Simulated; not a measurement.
## Run report: FePbO₃, density-of-states calculation (part 1 of 3)

The run: density-of-states calculation of FePbO₃ (Pm-3m, 5 atoms in the cell). Method and program: DFT with PBEsol, PAW plane waves, Ueff = 4.59 eV on Fe d, spin-polarised.

The structure is a generated one, with these elements put on the sites of a known structure type; it need not be a known phase. It belongs to a series of runs on one base structure; here: another self-consistent electronic state. Figures and captions count atoms from 1; the log counts them from 0 in places.

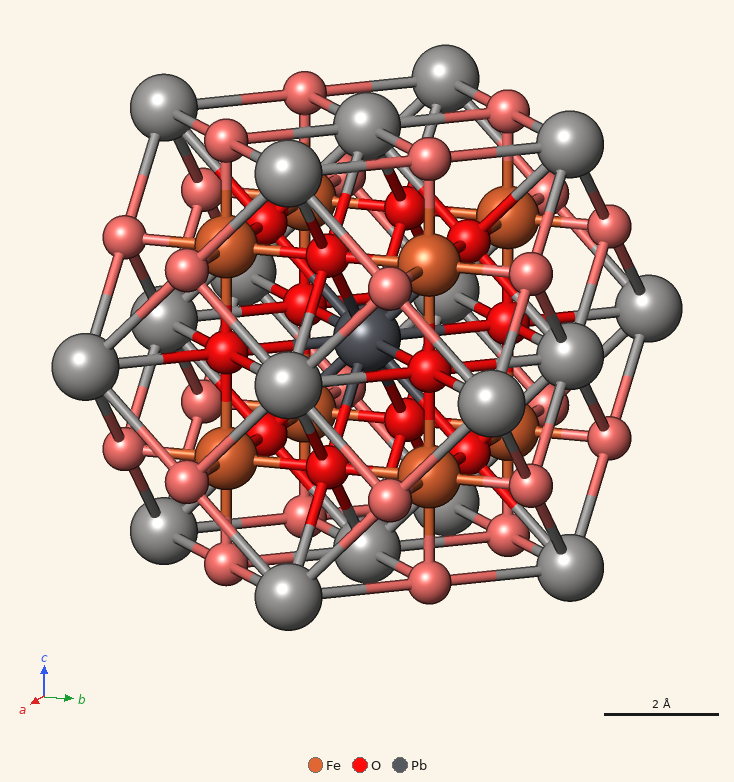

Figure 1. The input geometry (ball-and-stick view of the cell of the calculation, seen slightly off an axis; neighbours outside the cell are drawn fainter).

## Input file
```yaml
crystal:
  lattice:
    - [3.83656926, 0.0, 0.0]
    - [0.0, 3.83656926, 0.0]
    - [0.0, 0.0, 3.83656926]
  atoms:
    - { symbol: Fe, position: [0.0, 0.0, 0.0], spin: 0.06 }
    - { symbol: O, position: [0.5, 0.0, 0.0] }
    - { symbol: O, position: [0.0, 0.5, 0.0] }
    - { symbol: O, position: [0.0, 0.0, 0.5] }
    - { symbol: Pb, position: [0.5, 0.5, 0.5] }
kpoints:
  mp_grid: { grid: [6, 6, 6], shift: [0, 0, 0] }
magnetization:
  spin_polarized: true
scf:
  occupations: { method: gaussian, width: 0.0145 }
  lower_state_search: "off"
  max_iter: 200
hamiltonian:
  pseudopotentials: { kind: paw }
  xc: pbesol
  hubbard:
    projectors: all-electron-ortho-atomic
    sites: [{ species: Fe, l: d, u_eff: 4.59 }]
basis:
  ecutwfc: 420
  fft_grid_basis: typed
output:
  forces: true
  stress: true
  eigenvalues: true
  bader: true
  populations: true
  elf: true
  write_potential: true
  volumetric_format: npy
  dos:
    e_range: [-12, 8]
    de: 0.05
    projected: { site_lists: { Fe: [Fe], O: [O], Pb: [Pb] } }
  write_density: true
checkpoint:
  read: saved_state
```

Machine: 1 thread of an x86-64 CPU, shared host.

Command:
```bash
dft run input.yaml --threads 1 --pin off --max-ram 2560MiB --backend cpu --events-out ev --progress --plain --runs-dir out
```

## What the program printed
```
Warning: checkpoint.read: basis.xc_grid differs: saved 1, current 2 (points along each axis for each point of the dense box; where the key is left out runs that use forces, runs that use the stress, dielectric runs by a finite field, finite-displacement phonons, runs of phonons.displacement_patterns under a GGA or a meta-GGA, phonons by method: dfpt, dielectric runs by the response, runs on support functions, runs on PAW files under a meta-GGA or a hybrid on one, runs at kind: all_electron or under a hybrid on a GGA, runs under a text's formulas of a gradient, and runs on PAW files that evaluate rPW86 or Becke's exchange or LYP's correlation can take a finer level, which can go by the root key accuracy; a number is taken as typed: the saved number, typed, holds this deck to the state's level, where the deck is accepted there); the SCF iterates at this deck's level from the saved density; a trajectory continued from that state goes on on another energy surface; basis.xc_grid: 1, typed and accepted, keeps it on the saved one
Fe: projections on atomic orbitals take those of the free atom [Ne] 3s2 3p6 3d6 4s2, of charge +0.00 (hamiltonian.pseudopotentials.projection_atoms); the dataset's partial waves leave at most 1.1e-6 of an orbital's norm unspanned inside its sphere
O: projections on atomic orbitals take those of the free atom [He] 2s2 2p4, of charge +0.00 (hamiltonian.pseudopotentials.projection_atoms); the dataset's partial waves leave at most 1.9e-8 of an orbital's norm unspanned inside its sphere
Pb: projections on atomic orbitals take those of the free atom [Xe 4f14] 5d10 6s2 6p2, of charge +0.00 (hamiltonian.pseudopotentials.projection_atoms); the dataset's partial waves leave at most 2.1e-5 of an orbital's norm unspanned inside its sphere
Engine: dft, x86_64-unknown-linux-gnu
Pseudopotentials: kind: paw
Pseudopotential: Fe, paw, valence charge 16, recommended cutoff 420 eV (normal), Fe.paw
Pseudopotential: O, paw, valence charge 6, recommended cutoff 420 eV (normal), O.paw
Pseudopotential: Pb, paw, valence charge 14, recommended cutoff 420 eV (normal), Pb.paw
Functional definition: PBEsol
  exchange = pbesol_x
  correlation = pbesol_c
Crystal: 5 atoms, lattice volume = 56.471 Å³
Basis set: ecut = 420 eV, 1141 PW (Γ), exchange–correlation on 54×54×54 points (8 copies of the dense FFT grid, shifted against one another)
Bands: 30, of which v1, the nominal top of the filled ones, is band 24 counted from 1 (23 counted from 0)
Symmetry: 48 space group operations
Space group: Pm-3m (ITA 221), of the structure as read, at distance tolerance 3.8e-5 Å
Magnetic group: BNS 221.92 (UNI 1594), of the structure as read, at distance tolerance 3.8e-5 Å
k-points: 20 of 216
Non-local potential: Fe, projectors of the file, l = 0: 3, l = 1: 2, l = 2: 3, l = 3: 1
Non-local potential: O, projectors of the file, l = 0: 2, l = 1: 2, l = 2: 1
Non-local potential: Pb, projectors of the file, l = 0: 2, l = 1: 2, l = 2: 2, l = 3: 2
PAW form: soft (Blöchl's): semilocal exchange-correlation on the pseudo side does not see the compensation charge
PAW frozen core: Fe, regenerated for the run's functional, and the local potential with it (the file was generated under x = pbe(κ = 0.804, μ = 0.2195149727645171), c = pbe(β = 0.06672455060314922))
PAW frozen core: O, regenerated for the run's functional, and the local potential with it (the file was generated under x = pbe(κ = 0.804, μ = 0.2195149727645171), c = pbe(β = 0.06672455060314922))
PAW frozen core: Pb, regenerated for the run's functional, and the local potential with it (the file was generated under x = pbe(κ = 0.804, μ = 0.2195149727645171), c = pbe(β = 0.06672455060314922))
PAW one-centre angular grid: Fe, 590 points (default); XC on 64 Gauss nodes
PAW one-centre angular grid: O, 110 points (default); XC on 64 Gauss nodes
PAW one-centre angular grid: Pb, 590 points (default); XC on 64 Gauss nodes
Initial density: read from a saved state, or passed on in memory by an earlier SCF of this step, an earlier step, the calling program or the single point that the run made first
Starting moments: Σ|m| = 0.06 μB on 1 of 5 sites; this step starts from the density that it was given
Initial wavefunctions: pseudopotential atomic-orbital guess
Functional: x = pbesol(κ = 0.804, μ = 0.12345679012345678), c = pbesol(β = 0.046)
iter 1 solved again at ethr=7.87e-5 eV; its pass at ethr=3.10e-3 eV (dr2=3.78e-2 eV) is discarded
```

Run time: the run behind this (5 atoms in its input) took 56 s of wall time on one thread (processor not recorded). The program was a development build.
